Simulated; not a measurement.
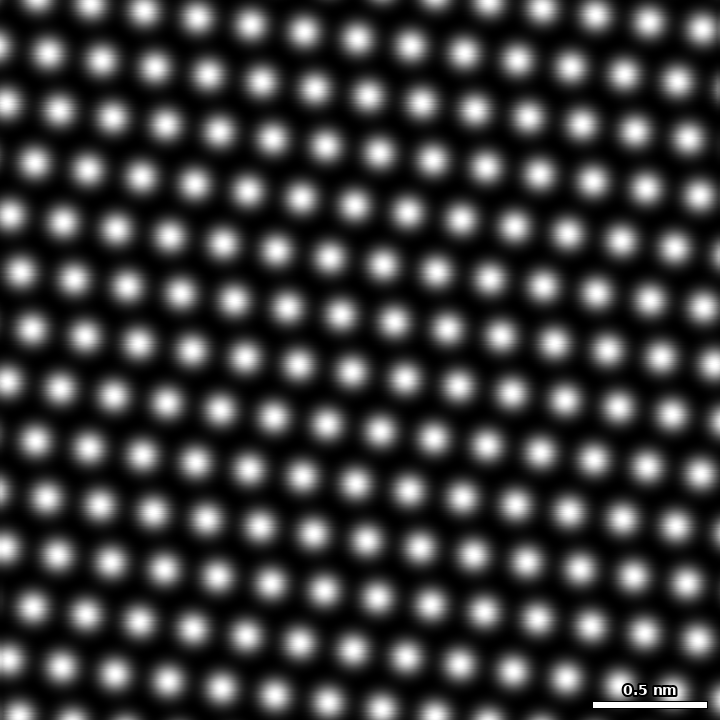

Dark-field STEM-like image of W (P6_3/mmc, No. 194). Simulated incoherent Z contrast: every atom adds Z^1.7 spread by a probe of 1.15 Å full width; channelling and multiple scattering are left out. The probe carries 15 % of its weight in a tail 2.5 times as wide. A slight drift was added. Structure: the geometry relaxed with the program, DFT, r2SCAN, plane waves (500 eV) with PAW, scalar-relativistic; the starting structure was generated, so it need not be a known form of this composition.

```cif
data_structure
_symmetry_space_group_name_H-M 'P6_3/mmc'
_symmetry_Int_Tables_number 194
_cell_length_a 2.7648
_cell_length_b 2.7648
_cell_length_c 9.8313
_cell_angle_alpha 90.000
_cell_angle_beta 90.000
_cell_angle_gamma 120.000
_cell_volume 65.08
loop_
_atom_site_label
_atom_site_type_symbol
_atom_site_symmetry_multiplicity
_atom_site_Wyckoff_symbol
_atom_site_fract_x
_atom_site_fract_y
_atom_site_fract_z
_atom_site_occupancy
W1 W 2 a 0.00000 0.00000 0.00000 1
W2 W 2 c 0.33333 0.66667 0.25000 1
```

Question: Which beam direction gives this image, [421], [100], [210] or [001]? (Directions equivalent by symmetry count as one.)

Answer: [100]. The projected cells are 2.20 × 2.20 Å, 102° for [421]; 2.39 × 9.83 Å, 90° for [100]; 1.38 × 2.46 Å, 90° for [210]; 2.76 × 2.76 Å, 120° for [001], and the image repeats as the [100] one does.

The r2SCAN relaxation behind this (4 atoms in its input) took 2.5 min (wall time) on one thread of Intel Xeon Platinum 8259CL (Skylake/Cascade Lake). The command was `dft run input.yaml --threads 1 --pin off --max-ram 3584MiB --backend cpu --events-out ev --progress --plain --runs-dir out`. The host was shared, so the time is rough. The program was a development build.
